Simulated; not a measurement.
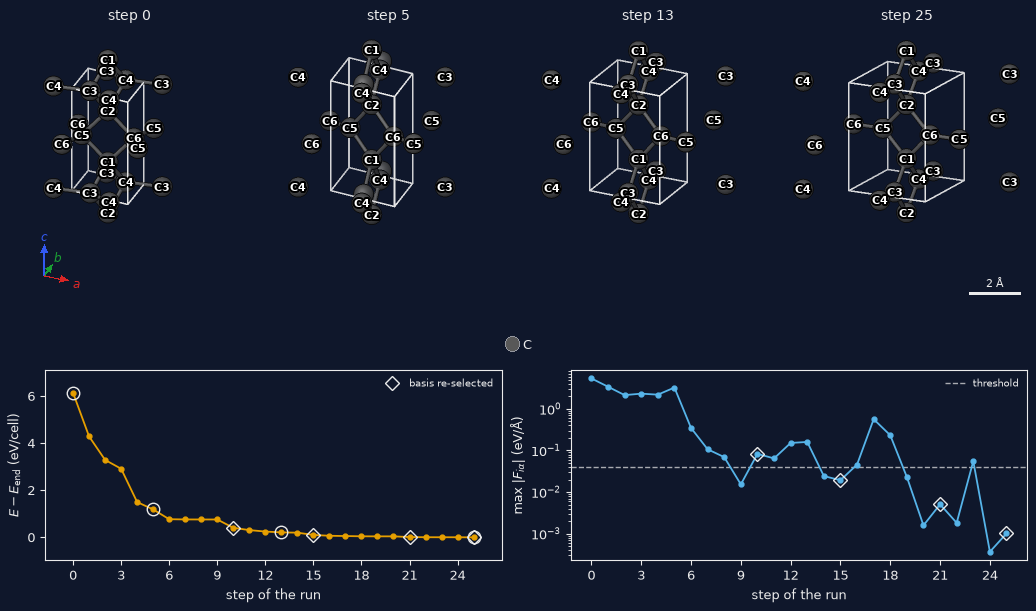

Frames of a relaxation of crystalline C (a generated structure, set up in Cccm) (coarse preliminary run), marked on the history of the run. A ball-and-stick model of the cell of the calculation, seen slightly off an axis.

These are results of DFT PBE, scalar-relativistic, plane waves, PAW, not measurements.

Input file:
```yaml
crystal:
  lattice:
    - [1.50133834, -2.58189229, 0.0]
    - [1.50133834, 2.58189229, 0.0]
    - [0.0, 0.0, 4.22412775]
  atoms:
    - { symbol: C, position: [0.5, 0.5, 0.25] }
    - { symbol: C, position: [0.5, 0.5, 0.75] }
    - { symbol: C, position: [0.30325277, 0.09165407, 0.0] }
    - { symbol: C, position: [0.69674723, 0.90834593, 0.0] }
    - { symbol: C, position: [0.09165407, 0.30325277, 0.5] }
    - { symbol: C, position: [0.90834593, 0.69674723, 0.5] }
basis:
  ecutwfc: 420
kpoints:
  mp_grid: { grid: [6, 6, 4] }
hamiltonian:
  xc: pbe
scf:
  occupations: { method: gaussian, width: 0.1 }
  lower_state_search: "off"
output:
  forces: true
  stress: true
  eigenvalues: true
relax:
  adjacent_minimum: "off"
  f_tol: 0.04
  max_steps: 70
  cell: { stress_tol: 0.4 }
```

Command:
```bash
dft run input.yaml --threads 1 --pin off --max-ram 2560MiB --backend cpu --events-out ev --progress --plain --runs-dir out
```

Q: What happens along the run?

A: The largest moves relative to the cell, 0.75 Å, are those of C3, C4, C5 and C6. C4 goes along [−2 −1 0]. The volume changes by +60.9 %, with a = b 2.987 → 3.438 Å (+15.1 %), c 4.224 → 4.459 Å (+5.6 %), γ 119.6° → 91.4°. Among the contacts that change: C3–C4 1.612 → 3.644 Å, C3–C4 (another image) 1.522 → 1.332 Å, C1–C3 1.496 → 1.533 Å. Bond angles that change, for instance: C1–C3–C4 103.4° → 133.4°, C3–C1–C5 105.2° → 122.3°, C3–C1–C6 137.2° → 121.5°. The space group stays Cccm (No. 66). The energy falls by 6.136 eV per cell of the calculation in 21 accepted moves (25 points after the start). Largest force component: 5.4 eV/Å at the start, 0.001 eV/Å at the end. Pressure: 64.20 GPa at the start and 0.05 GPa at the end. The SCF was repeated 4 times at an unchanged geometry on a basis and grid sized afresh for the cell, which shifted the energy by 0.353 eV per cell of the calculation at most. Energy changes below include the shifts from bases selected anew. From step 0 to 5: C atoms move most (0.48 Å), volume +40.2 %, energy −4.951 eV per cell of the calculation. From step 5 to 13: C atoms move most (0.06 Å), volume +8.7 %, energy −0.975 eV per cell of the calculation. From step 13 to 25: C atoms move most (0.08 Å), volume +5.6 %, energy −0.210 eV per cell of the calculation.

| step | E − E(0), meV/atom | largest force component, eV/Å | pressure, GPa | volume, Å³/atom | note |
| --- | --- | --- | --- | --- | --- |
| 0 | 0.00 | 5.4038 | 64.20 | 5.458 |  |
| 1 | -308.50 | 3.4118 | 31.65 | 5.865 |  |
| 2 | -474.73 | 2.1456 | 4.13 | 6.422 |  |
| 3 | -537.17 | 2.3241 | -3.68 | 6.683 |  |
| 4 | -773.13 | 2.1996 | -11.11 | 7.229 |  |
| 5 | -825.24 | 3.2559 | -7.90 | 7.653 |  |
| 6 | -894.41 | 0.3482 | 0.14 | 7.556 |  |
| 7 | -895.89 | 0.1069 | -0.20 | 7.690 |  |
| 8 | -896.23 | 0.0692 | -0.02 | 7.661 |  |
| 9 | -896.27 | 0.0153 | -0.11 | 7.660 |  |
| 10 | -955.06 | 0.0829 | 6.53 | 7.660 | same geometry, new basis |
| 11 | -971.40 | 0.0644 | 3.30 | 7.920 |  |
| 12 | -981.69 | 0.1517 | 0.94 | 8.142 |  |
| 13 | -987.69 | 0.1604 | -0.03 | 8.315 |  |
| 14 | -989.53 | 0.0243 | 0.02 | 8.443 |  |
| 15 | -1005.63 | 0.0192 | 1.18 | 8.443 | same geometry, new basis |
| 16 | -1011.57 | 0.0459 | 0.50 | 8.580 |  |
| 17 | -1013.41 | 0.5651 | 1.65 | 8.622 |  |
| 18 | -1015.33 | 0.2322 | 0.14 | 8.727 |  |
| 19 | -1015.74 | 0.0230 | 0.41 | 8.713 |  |
| 20 | -1015.71 | 0.0016 | -0.02 | 8.728 |  |
| 21 | -1020.58 | 0.0051 | 0.40 | 8.728 | same geometry, new basis |
| 22 | -1021.88 | 0.0018 | 0.19 | 8.764 |  |
| 23 | -1022.04 | 0.0553 | -0.20 | 8.786 |  |
| 24 | -1022.08 | 0.0004 | -0.01 | 8.780 |  |
| 25 | -1022.74 | 0.0010 | 0.05 | 8.780 | same geometry, new basis |

The PBE cell relaxation behind this (6 atoms in its input) needed 2 min of wall time on one thread of Intel Xeon at 2.5 GHz (Skylake/Cascade Lake), with a peak memory of 0.35 GiB. The host was shared, and the program was a development build.
